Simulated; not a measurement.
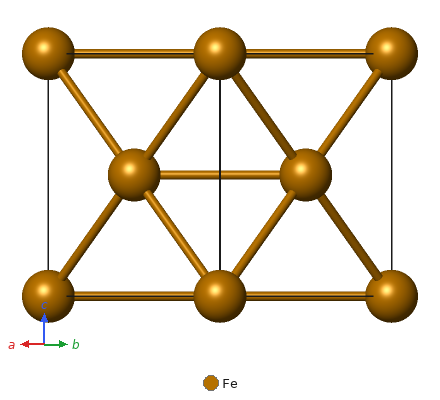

The structure, seen along [110]; the drawing may span several cells.

Given this structure, the geometry relaxed with DFT, PBEsol, plane waves (420 eV) with PAW, scalar-relativistic; the starting structure was generated, so it need not be a known form of this composition, written in its standard cell:

```cif
data_structure
_symmetry_space_group_name_H-M 'P 1'
_symmetry_Int_Tables_number 1
_cell_length_a 3.4050
_cell_length_b 3.4050
_cell_length_c 3.4050
_cell_angle_alpha 90.000
_cell_angle_beta 90.000
_cell_angle_gamma 90.000
_cell_volume 39.48
loop_
_atom_site_label
_atom_site_type_symbol
_atom_site_fract_x
_atom_site_fract_y
_atom_site_fract_z
_atom_site_occupancy
Fe1 Fe 0.00000 0.00000 0.00000 1
Fe2 Fe 0.00000 0.50000 0.50000 1
Fe3 Fe 0.50000 0.00000 0.50000 1
Fe4 Fe 0.50000 0.50000 0.00000 1
```

### What does the kinematic electron diffraction pattern along [110] look like at 120 kV (B = 1 Å²)?

The spots form a centred rectangular net with both shortest vectors at d = 1.97 Å, 70.5° apart. They are -1 1 -1 and -1 1 1. The pattern has symmetry 2mm. The lattice centring (F) removes all reflections that break h + k = 2n, h + l = 2n.

Strongest reflections with d > 0.80 Å, one of each family (|F|² from tabulated Gaussian fits of the electron scattering factors, times a small damping for the curvature of the Ewald sphere):

```json
{"hkl": "1 -1 1", "d (Å)": "1.966", "I (strongest = 100)": "100"}
{"hkl": "0 0 2", "d (Å)": "1.702", "I (strongest = 100)": "73"}
{"hkl": "2 -2 0", "d (Å)": "1.204", "I (strongest = 100)": "29"}
{"hkl": "1 -1 3", "d (Å)": "1.027", "I (strongest = 100)": "17"}
{"hkl": "2 -2 2", "d (Å)": "0.983", "I (strongest = 100)": "15"}
{"hkl": "0 0 4", "d (Å)": "0.851", "I (strongest = 100)": "8"}
```

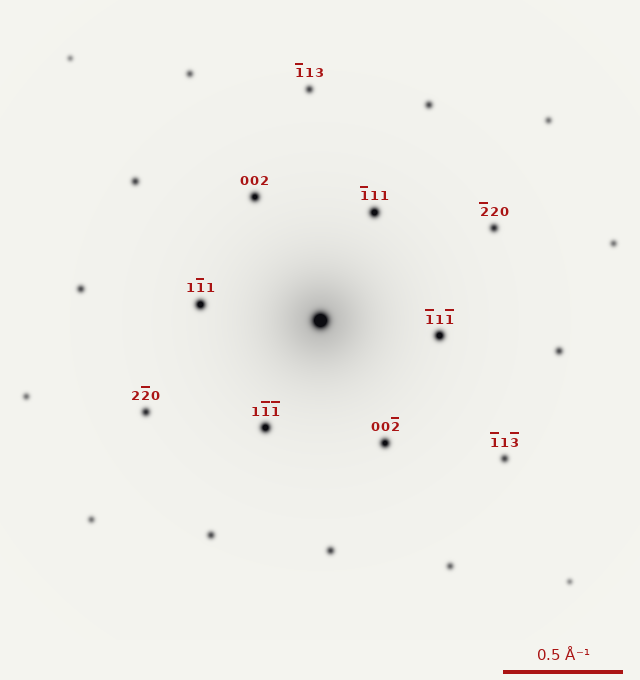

Calculated pattern, seen from the source side with [110] pointing towards the source.

Timing: the PBEsol relaxation behind this took 27 s of wall time on 2 threads of Intel Xeon Platinum 8259CL (Skylake/Cascade Lake). The host was shared with other jobs. The program was a development build.
